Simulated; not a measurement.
# Calculations on EuN

**1. Relaxation**

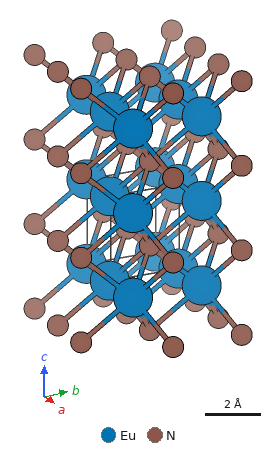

Crystalline EuN (built on the WC type), before the relaxation. Style: ball-and-stick. Shown: the cell of the calculation, repeated 2 × 1 × 2 with one cell outlined, slightly off an axis.

Case: volume × 1.040.

Computed with an electronic-structure code, DFT PBE+U, scalar-relativistic, plane waves, PAW.

Input file:
```yaml
crystal:
  lattice:
    - [3.4839643464, 0.0, 0.0]
    - [-1.7419821732, 3.0481427685, 0.0]
    - [0.0, 0.0, 3.1653291475]
  atoms:
    - { symbol: Eu, position: [-0.00514264, -0.0102852798, 0.0], spin: 6.75 }
    - { symbol: "N", position: [0.6718093066, 0.3436186132, 0.5] }
basis:
  ecutwfc: 420
  ecutrho_ratio: 4
kpoints:
  mp_grid: { grid: [10, 10, 10] }
hamiltonian:
  xc: pbe
  hubbard:
    sites:
      - { species: Eu, l: f, u_eff: 6.0, starting_ns: start.occupation_matrices }
    ns_hold: { iters: 6 }
scf:
  occupations: { method: gaussian, width: 0.05 }
  lower_state_search: "off"
output:
  forces: true
  stress: true
  eigenvalues: true
  populations: true
  write_density: true
  write_potential: true
  elf: true
  volumetric_format: npy
magnetization:
  spin_polarized: true
relax:
  f_tol: 0.01
  max_steps: 40
  cell: { stress_tol: 0.1, fix: [volume] }
```

Launched with:
```bash
dft run input.yaml --threads 2 --pin off --max-ram 2662MiB --backend cpu --events-out ev --progress --plain --runs-dir out
```

Q: Where does the relaxation end?

A: The largest moves relative to the cell, 0.031 Å, are those of Eu1 and N2. Eu1 goes along [1 2 0]. By element the largest moves are Eu 0.031 Å, N 0.031 Å. The drawn cell changes at constant volume: a 3.484 → 3.489 Å (+0.1 %), b 3.511 → 3.489 Å (−0.6 %), c 3.165 → 3.189 Å (+0.8 %), γ 119.7° → 120.0°. Among the contacts that change: Eu1–N2 2.527 → 2.568 Å, Eu1–Eu1 3.165 → 3.189 Å, Eu1–Eu1 (another image) 3.511 → 3.489 Å, Eu1–N2 (another image) 2.589 → 2.569 Å. Among the angles between lasting bonds that change: Eu1–N2–Eu1 130.8° → 133.8°, N2–Eu1–N2 130.8° → 133.8°. The space group (tolerance 0.01 Å) goes from Amm2 (No. 38) to P-6m2 (No. 187). The energy falls by 4.3 meV per cell of the calculation in 3 accepted moves (4 points after the start). The largest force component goes from 0.1 to 0.0012 eV/Å. The pressure goes from 3.55 to 3.40 GPa. The SCF was repeated once at an unchanged geometry on a basis and grid sized afresh for the cell, which shifted the energy by 0.1 meV per cell of the calculation at most.

History of the run:

```csv
step,"E − E(0), meV/atom","largest force component, eV/Å","pressure, GPa",note
0,0.00,0.1017,3.55,
1,-0.41,0.0532,3.21,
2,-1.86,0.0411,3.37,
3,-2.14,0.0013,3.39,
4,-2.17,0.0012,3.40,"same geometry, new basis"
```

The structure at the end:

```
Eu N
1.0
     3.48853    0.00000    0.00000
    -1.74427    3.02140    0.00000
     0.00000    0.00000    3.18917
Eu N
1 1
Direct
  0.99994 0.99988 0.00000
  0.66673 0.33345 0.50000
```

The end point in the same view:

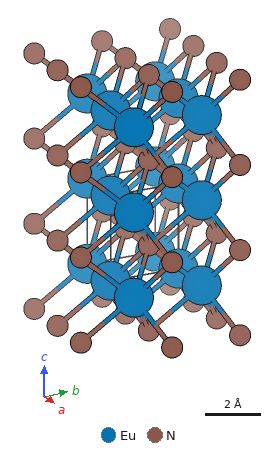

**2. Relaxation**

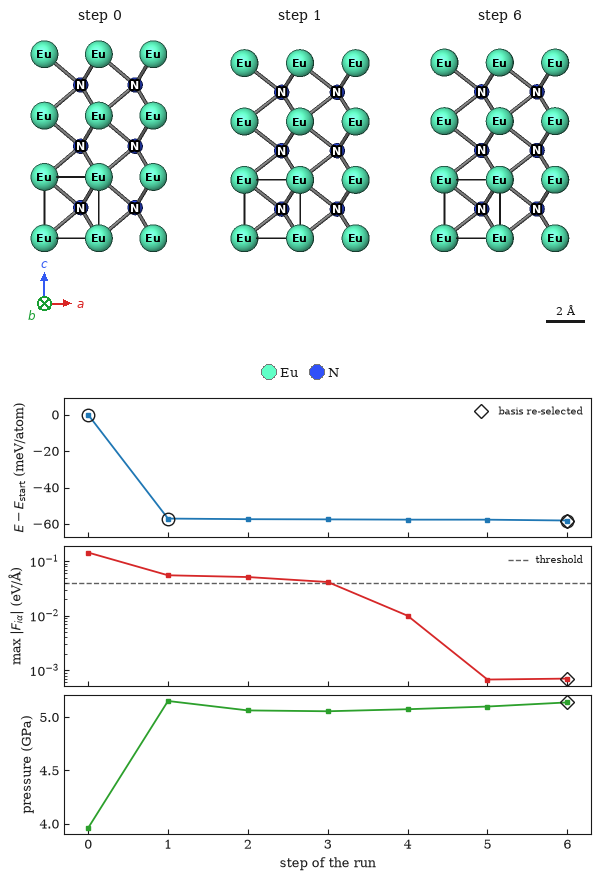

Frames of a relaxation of crystalline EuN (built on the WC type), marked on the history of the run. Style: ball-and-stick. Shown: the cell of the calculation, repeated 2 × 1 × 3 with one cell outlined, along the b axis.

All numbers below come from an electronic-structure code, DFT PBE+U, scalar-relativistic, plane waves, PAW.

Input
```yaml
crystal:
  lattice:
    - [3.3163779277, 0.0, 0.0]
    - [-1.6581889639, 2.872067534, 0.0]
    - [0.0, 0.0, 3.2366205504]
  atoms:
    - { symbol: Eu, position: [0.0, 0.0, 0.0], spin: 6.65 }
    - { symbol: "N", position: [0.6666666667, 0.3333333333, 0.5] }
basis:
  ecutwfc: 420
  ecutrho_ratio: 4
kpoints:
  mp_grid: { grid: [10, 10, 10] }
hamiltonian:
  xc: pbe
  hubbard: { sites: [{ species: Eu, l: f, u_eff: 6.0 }] }
scf:
  occupations: { method: gaussian, width: 0.05 }
  lower_state_search: "off"
output:
  forces: true
  stress: true
  eigenvalues: true
  populations: true
magnetization:
  spin_polarized: true
relax:
  f_tol: 0.04
  max_steps: 40
  cell: { stress_tol: 0.4, fix: [volume] }
checkpoint:
  read: start.run
  write: ck
  compress: false
  write_wavefunctions: false
  write_every: 100000
```

Command:
```bash
dft run input.yaml --threads 2 --pin off --max-ram 2662MiB --backend cpu --events-out ev --progress --plain --runs-dir out
```

### Describe the path.

The largest moves relative to the cell, 0.023 Å, are those of Eu1 and N2. Eu1 goes along [−1 −2 0]. Largest moves by element: Eu 0.023 Å, N 0.023 Å. The drawn cell changes at constant volume: a 3.316 → 3.376 Å (+1.8 %), b 3.316 → 3.403 Å (+2.6 %), c 3.237 → 3.091 Å (−4.5 %), γ 120.0° → 119.7°. Some distances before and after: Eu1–Eu1 3.237 → 3.091 Å, Eu1–Eu1 (another image) 3.316 → 3.403 Å, Eu1–Eu1 (another image) 3.316 → 3.376 Å, Eu1–N2 2.507 → 2.468 Å. Bond angles that change, for instance: Eu1–N2–Eu1 80.4° → 76.0°, N2–Eu1–N2 80.4° → 76.0°, N2–Eu1–N2 135.1° → 131.5°. The space group (tolerance 0.01 Å) goes from P-6m2 (No. 187) to Amm2 (No. 38). The energy falls by 58.1 meV per atom in 5 accepted moves (6 points after the start). Largest force component: 0.14 eV/Å at the start, 0.0007 eV/Å at the end. The pressure goes from 3.96 to 5.14 GPa. The SCF was repeated once at an unchanged geometry on a basis and grid sized afresh for the cell, which shifted the energy by 0.5 meV per atom at most. Cost: 38 s on 2 threads of AMD EPYC 9R45 96-Core Processor (Zen 5), with other jobs on the host, peak memory 0.64 GiB. Energy changes below include the shifts from bases selected anew. From step 0 to 1: energy −57.1 meV per atom. From step 1 to 6: energy −1.1 meV per atom.

**3. A change**

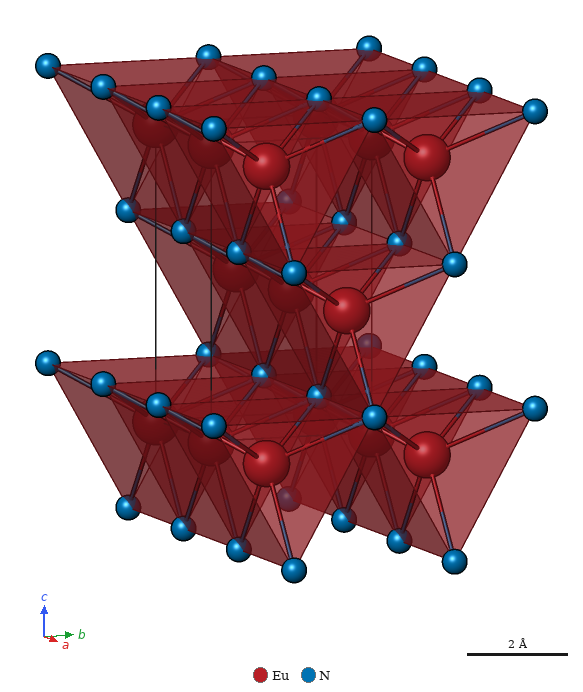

Reference structure: solid EuN (built on the WC type). The picture is a polyhedral view of the conventional cell (2 times the calculation's cell), repeated 2 × 1 × 1 with one cell outlined, seen slightly off an axis. Lengths and directions refer to the drawn axes.

Theory: DFT PBE+U, scalar-relativistic, plane waves, PAW. Set-up: plane-wave cutoff 420 eV; k-point mesh 10 × 10 × 10; occupations gaussian; smearing width 0.05 eV; U Eu 6.0 eV; collinear spin.

The variant: The cell is strained by −1.0 % along b and none across it (volume −1.0 %), the atoms keeping their fractional coordinates. No relaxation follows.

The input:
```yaml
crystal:
  lattice:
    - [3.4012136627, 0.0, 0.0]
    - [-1.7006068313, 3.0063261621, 0.0]
    - [0.0, 0.0, 3.1293902671]
  atoms:
    - { symbol: Eu, position: [-0.0046372333, -0.0092744665, 0.0], spin: 6.7 }
    - { symbol: "N", position: [0.6713038999, 0.3426077999, 0.5] }
basis:
  ecutwfc: 420
  ecutrho_ratio: 4
kpoints:
  mp_grid: { grid: [10, 10, 10] }
hamiltonian:
  xc: pbe
  hubbard:
    sites:
      - { species: Eu, l: f, u_eff: 6.0, starting_ns: start.occupation_matrices }
    ns_hold: { iters: 6 }
scf:
  occupations: { method: gaussian, width: 0.05 }
  lower_state_search: "off"
output:
  forces: true
  stress: true
  eigenvalues: true
  populations: true
  hubbard: { sites: [{ species: Eu, l: f }] }
magnetization:
  spin_polarized: true
```

Launched with:
```bash
dft run input.yaml --threads 2 --pin off --max-ram 2662MiB --backend cpu --events-out ev --progress --plain --runs-dir out
```

**What is the effect?**

Near-neighbour distances before and after: Eu–N 2.553 → 2.542 Å. The space group stays Amm2 (No. 38). It costs 1.1 meV per atom. The pressure goes from 0.1 to 1.0 GPa. The principal stresses (compression positive) are 2.1 GPa along b, 0.7 GPa along c, 0.1 GPa along a. The forces stay under 0.01 eV/Å. The absolute magnetisation per cell goes from 6.59 to 6.56 μB (net moment 6.02 and 6.01 μB).
